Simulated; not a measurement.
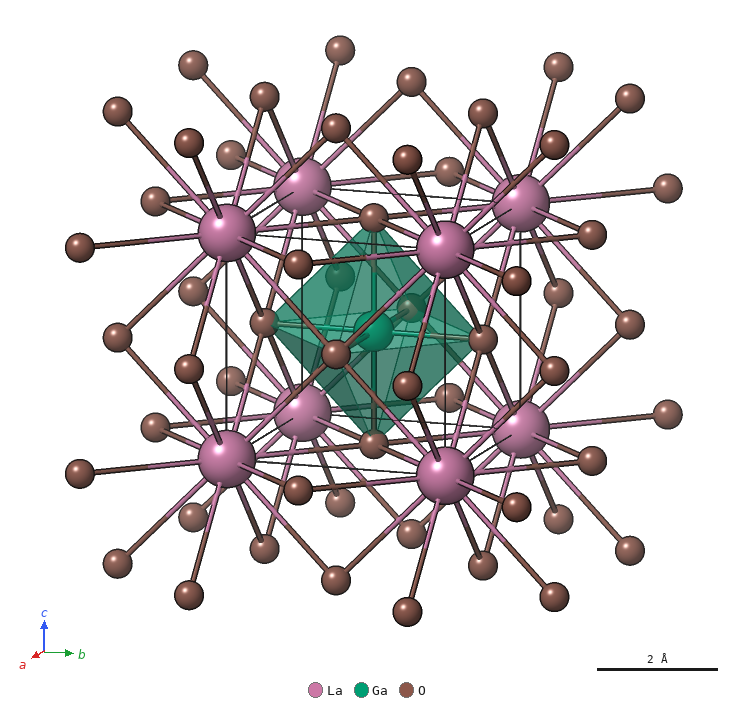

This polyhedral model is shown slightly off an axis. The parallelepiped is the unit cell. A few atoms beyond the faces are included.

LaGaO3, a = 3.801 Å, b = 3.878 Å, c = 3.878 Å, α = 90.00°, β = 90.00°, γ = 90.00°. Strictly the space group is P4/mmm (No. 123, within 0.01 Å). It is a distorted form of a primitive cubic structure, space group Pm-3m (No. 221) within 0.25 Å: cubic perovskite. Origin of the cell: a structure type filled with these elements by a generator (whether the compound takes this form wasn't checked). The cell was then strained or its atoms displaced on purpose. A calculation with the program used it as input.

This one geometry was computed with an electronic-structure code (DFT, plane waves, PAW) at three levels of theory: PBE, HSE06 and r2SCAN. It was relaxed with r2SCAN and then strained.

### Which level gives the highest pressure at this volume, and what does that say about its equilibrium volume?

Highest: PBE (9.5 GPa), which points to the largest equilibrium volume. Lowest, with the smallest volume: HSE06 (3.1 GPa). Levels within 0.5 GPa of each other can't be told apart.

### How does the band gap change with the level of theory?

PBE: a gap of 3.25 eV, indirect; r2SCAN: a gap of 3.72 eV, indirect; HSE06: a gap of 4.59 eV, indirect.

### Collect the results in a table.

| level | cutoff (eV) | k-mesh of the run's cell | gap (eV) | pressure (GPa) |
| --- | --- | --- | --- | --- |
| PBE | 420 | 6×6×6 | 3.25 | 9.5 |
| HSE06 | 420 | 4×4×4 | 4.59 | 3.1 |
| r2SCAN | 500 | 6×6×6 | 3.72 | 4.4 |

Gaps are taken on the k-mesh, the band path or extra points of each run.

Wall time of the runs with 5 atoms in the input: PBE single point, 7.9 s; r2SCAN single point, 18 s; HSE06 single point, 3.2 min. They ran on 2 threads (processor not recorded). Launch command: `dft run input.yaml --threads 2 --pin off --max-ram 2211MiB --backend cpu --events-out ev --progress --plain --runs-dir out`. The times give a sense of scale, and aren't a controlled comparison. The program was a development build.
